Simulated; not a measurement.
# What a change does: band-structure calculation on HfO2

System: HfO2 (3 atoms in the cell).
Method of the first run: DFT, r2SCAN, plane waves, PAW, no spin polarisation.

The structure was built on a prototype by a generator. The geometry comes from this level: r2SCAN (a point of a series of strains). Text and figures count atoms from 1; the logs count them from 0 in places.

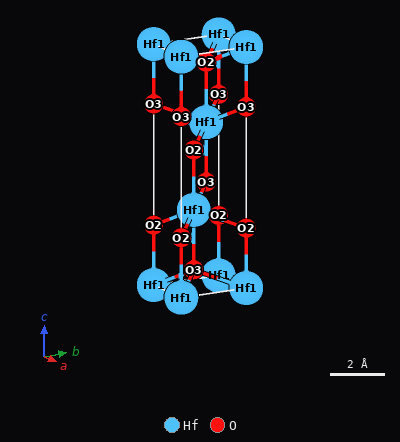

Figure 1. The input geometry (ball-and-stick view of the cell 3 times as large as that of the calculation, set on its symmetry axes, seen slightly off an axis; atoms are numbered from 1 in the order of the input).

Input, the first run:
```yaml
crystal:
  lattice:
    - [0.0762126939, 2.6053950133, 2.6053950133]
    - [2.6053950133, 0.0762126939, 2.6053950133]
    - [2.6053950133, 2.6053950133, 0.0762126939]
  atoms:
    - { symbol: Hf, position: [0.0, 0.0, 0.0] }
    - { symbol: O, position: [0.2487273966, 0.2487273966, 0.2487273966] }
    - { symbol: O, position: [0.7512726034, 0.7512726034, 0.7512726034] }
kpoints:
  mp_grid: { grid: [8, 8, 8] }
  band_path:
    path:
      - [0.0, 0.0, 0.0]
      - [0.5, 0.0, 0.5]
      - [0.625, 0.25, 0.625]
      - [0.375, 0.375, 0.75]
      - [0.5, 0.5, 0.5]
      - [0.5, 0.25, 0.75]
    npoints: 1
hamiltonian:
  xc: r2scan
scf:
  occupations: { method: fixed }
  n_extra_bands: 4
output:
  forces: true
  stress: true
  eigenvalues: true
```

Hardware: 4 threads of an Arm (aarch64) CPU, shared host.

Output, shortened to warnings, some set-up lines, iterations and results (the first run):
```
Basis set: ecut = 500 eV, 875 PW (Γ), exchange–correlation on 108×108×108 points (64 copies of the dense FFT grid, shifted against one another)
Symmetry: 12 space group operations
k-points: 65 of 512
Initial density: superposition of atomic densities (neutral atoms: chi_scale 0, normalization atom), corrected by the library's trained network
[...]
SCF iter   1: F=—  HF=-16876.067523 eV  |F-HF|=—  |Δ(HF+E_count)|=         —  Δρ=1.17e-2  dr2=4.40e-2  dr2_τ=2.16e-1  ethr=1.77e-3  ⟨swp⟩=4.0  Hψ=4914  notcnv=0  defer=112
SCF iter   2: F=—  HF=-16876.121897 eV  |F-HF|=—  |Δ(HF+E_count)|=   5.44e-2  Δρ=6.53e-3  dr2=4.76e-3  dr2_τ=2.90e-3  ethr=1.16e-4  ⟨swp⟩=2.0  Hψ=3380  notcnv=0  defer=130
SCF iter   3: F=—  HF=-16876.122004 eV  |F-HF|=—  |Δ(HF+E_count)|=   1.07e-4  Δρ=2.42e-3  dr2=1.08e-3  dr2_τ=1.46e-4  ethr=1.25e-5  ⟨swp⟩=2.0  Hψ=2597  notcnv=0  defer=130
SCF iter   4: F=—  HF=-16876.122439 eV  |F-HF|=—  |Δ(HF+E_count)|=   4.35e-4  Δρ=1.52e-3  dr2=4.73e-4  dr2_τ=1.00e-4  ethr=2.84e-6  ⟨swp⟩=2.0  Hψ=2795  notcnv=0  defer=130
SCF iter   5: F=—  HF=-16876.122276 eV  |F-HF|=—  |Δ(HF+E_count)|=   1.63e-4  Δρ=2.81e-4  dr2=2.21e-5  dr2_τ=1.89e-6  ethr=1.24e-6  ⟨swp⟩=2.0  Hψ=2432  notcnv=0  defer=85
SCF iter   6: F=—  HF=-16876.122273 eV  |F-HF|=—  |Δ(HF+E_count)|=   2.99e-6  Δρ=8.24e-5  dr2=2.05e-6  dr2_τ=2.78e-7  ethr=5.82e-8  ⟨swp⟩=2.0  Hψ=2723  notcnv=0
SCF iter   7: F=—  HF=-16876.122272 eV  |F-HF|=—  |Δ(HF+E_count)|=   2.03e-7  Δρ=2.67e-5  dr2=1.84e-7  dr2_τ=1.06e-8  ethr=5.39e-9  ⟨swp⟩=2.0  Hψ=1835  notcnv=0
SCF iter   8: F=-16876.122272 eV  HF=-16876.122272 eV  |F-HF|=6.11e-10  |Δ(HF+E_count)|=   4.08e-9  Δρ=2.73e-6  dr2=1.86e-9  dr2_τ=1.53e-10  ethr=2.63e-10  ⟨swp⟩=6.0  Hψ=6560 …
SCF 1 converged in 8 iterations: F = -16876.122272 eV  dr2 = 1.86e-9
NSCF: frozen V_eff on 6 k-points
SCF converged after 8 iterations
Free energy (F): -16876.122272 eV
Harris-Foulkes:  -16876.122272 eV  (|F-HF|=6.11e-10)
Internal energy: -16876.122272 eV  (E = F + TS)
E sigma→0 (E₀):  -16876.122272 eV
Fermi energy:    14.938051 eV
--- Per-component energies (eV) ---
  E_band       = -5.668698
  E_kinetic    = 770.835254
  E_local      = -5847.232978  (includes V_loc(G=0)·N_el)
  E_nonlocal   = -1153.201155
  E_hartree    = 2673.737198
  E_xc         = -429.989803
  E_vxc        = -503.832865  (∫ρ·V_xc dr)
  E_paw        = -7270.073877  (= ΣΔE_a)
  E_vpaw       = 1352.728626  (= ΣTr[D̂ρ^β])
  E_aug_tail   = 0.002043  (compensation charges beyond the density's cutoff)
  E_vtau       = 27.557353  (kinetic-family band-sum trace: ∫τ·v_τ [+ j·A + Jᵃ·Aᵃ] dr)
  E_ewald      = -5620.456595
  E_core_change = 0.257640  (= ΣΔE_core)
  E_smearing   = -0.000000  (= −TS)
  E_closure    = 0.000000  (closes the sum)
  Σ components = -16876.122272   (vs F -16876.122272, Δ=0.00e0)
--- Forces (eV/Å), atoms counted from 1 ---
  atom   1  Hf     0.00000000    -0.00000000     0.00000000
  atom   2  O     -0.00003134    -0.00003134    -0.00003134
  atom   3  O      0.00003134     0.00003134     0.00003134
  max |Σ_I F_I| component: 1.16e-18 eV/Å
--- Stress (GPa, compression-positive) ---
      -10.609262      -1.742445      -1.742445
       -1.742445     -10.609262      -1.742445
       -1.742445      -1.742445     -10.609262
  P = ⅓ Tr σ = -10.6093 GPa (-106.093 kbar)
```

The input of the second run differs as follows (lines with − go, lines with + come):
```diff
-  xc: r2scan
+  xc: pbe
-  occupations: { method: fixed }
+  occupations: { method: fermi_dirac, width: 0.02 }
```

How does the second run compare with the first run?

The total energies belong to different methods, so their difference says nothing on which is more stable or more accurate. The gap on the mesh goes from 4.20 to 3.71 eV. The pressure goes from −10.61 to −4.66 GPa. The largest force goes from 0.000 to 0.035 eV/Å. The functional changes from r2SCAN to PBE. The SCF takes 6 iterations against 8. The default cutoff goes from 500 to 420 eV with the change. The plane waves at Γ go from 875 to 653.

Output, shortened to warnings, some set-up lines, iterations and results (the second run):
```
Basis set: ecut = 420 eV, 653 PW (Γ), exchange–correlation on 50×50×50 points (8 copies of the dense FFT grid, shifted against one another)
Symmetry: 12 space group operations
k-points: 65 of 512
Initial density: superposition of atomic densities (neutral atoms: chi_scale 0, normalization atom), corrected by the library's trained network
[...]
SCF iter   1: F=—  HF=-16861.382015 eV  |F-HF|=—  |Δ(HF+E_count)|=         —  Δρ=2.32e-3  dr2=1.29e-3  ethr=1.77e-3  ⟨swp⟩=5.0  Hψ=5604  notcnv=0
SCF iter   2: F=—  HF=-16861.382929 eV  |F-HF|=—  |Δ(HF+E_count)|=   9.15e-4  Δρ=1.77e-3  dr2=7.75e-4  ethr=3.40e-6  ⟨swp⟩=2.0  Hψ=3400  notcnv=0
SCF iter   3: F=—  HF=-16861.382822 eV  |F-HF|=—  |Δ(HF+E_count)|=   1.08e-4  Δρ=6.61e-4  dr2=5.42e-5  ethr=2.04e-6  ⟨swp⟩=2.2  Hψ=2291  notcnv=0
SCF iter   4: F=—  HF=-16861.383082 eV  |F-HF|=—  |Δ(HF+E_count)|=   2.60e-4  Δρ=1.19e-4  dr2=3.99e-6  ethr=1.43e-7  ⟨swp⟩=2.0  Hψ=2742  notcnv=0
SCF iter   5: F=—  HF=-16861.383082 eV  |F-HF|=—  |Δ(HF+E_count)|=   3.79e-7  Δρ=4.44e-5  dr2=4.04e-7  ethr=1.05e-8  ⟨swp⟩=2.6  Hψ=2592  notcnv=0
SCF iter   6: F=-16861.383082 eV  HF=-16861.383082 eV  |F-HF|=4.35e-8  |Δ(HF+E_count)|=   3.36e-8  Δρ=9.17e-6  dr2=1.69e-8  ethr=2.63e-10  ⟨swp⟩=5.6  Hψ=6661  notcnv=0
SCF 1 converged in 6 iterations: F = -16861.383082 eV  dr2 = 1.69e-8
NSCF: frozen V_eff on 6 k-points
SCF converged after 6 iterations
Free energy (F): -16861.383082 eV
Harris-Foulkes:  -16861.383082 eV  (|F-HF|=4.35e-8)
Internal energy: -16861.383082 eV  (E = F + TS)
E sigma→0 (E₀):  -16861.383082 eV
Fermi energy:    17.152525 eV
--- Per-component energies (eV) ---
  E_band       = 23.025854
  E_kinetic    = 768.922440
  E_local      = -5845.365597  (includes V_loc(G=0)·N_el)
  E_nonlocal   = -1147.697059
  E_hartree    = 2672.276262
  E_xc         = -447.073884
  E_vxc        = -453.911165  (∫ρ·V_xc dr)
  E_paw        = -7241.993624  (= ΣΔE_a)
  E_vpaw       = 1356.507633  (= ΣTr[D̂ρ^β])
  E_aug_tail   = 0.004975  (compensation charges beyond the density's cutoff)
  E_ewald      = -5620.456595
  E_smearing   = -0.000000  (= −TS)
  E_closure    = 0.000000  (closes the sum)
  Σ components = -16861.383082   (vs F -16861.383082, Δ=0.00e0)
--- Forces (eV/Å), atoms counted from 1 ---
  atom   1  Hf     0.00000000     0.00000000     0.00000000
  atom   2  O     -0.02036644    -0.02036644    -0.02036644
  atom   3  O      0.02036644     0.02036644     0.02036644
  max |Σ_I F_I| component: 3.47e-18 eV/Å
--- Stress (GPa, compression-positive) ---
       -4.663729      -1.729076      -1.729076
       -1.729076      -4.663729      -1.729076
       -1.729076      -1.729076      -4.663729
  P = ⅓ Tr σ = -4.6637 GPa (-46.637 kbar)
```

The two runs side by side:

| quantity | the first run | the second run |
| --- | --- | --- |
| outcome | converged | converged |
| free energy per atom (eV) | −5625.3741 | −5620.4610 |
| gap on the mesh (eV) | 4.20 | 3.71 |
| pressure (GPa) | −10.61 | −4.66 |
| largest force (eV/Å) | 0.000 | 0.035 |
| SCF iterations | 8 | 6 |
| irreducible k-points | 65 | 65 |
| plane waves at Γ | 875 | 653 |
| wall time (shared host) | 2.5 s | 1.1 s |

For both runs: Spin–orbit coupling is left out, which matters for Hf. For the first run: The cell is under a tension of 10.6 GPa at this level, so it is not at its volume of zero pressure.
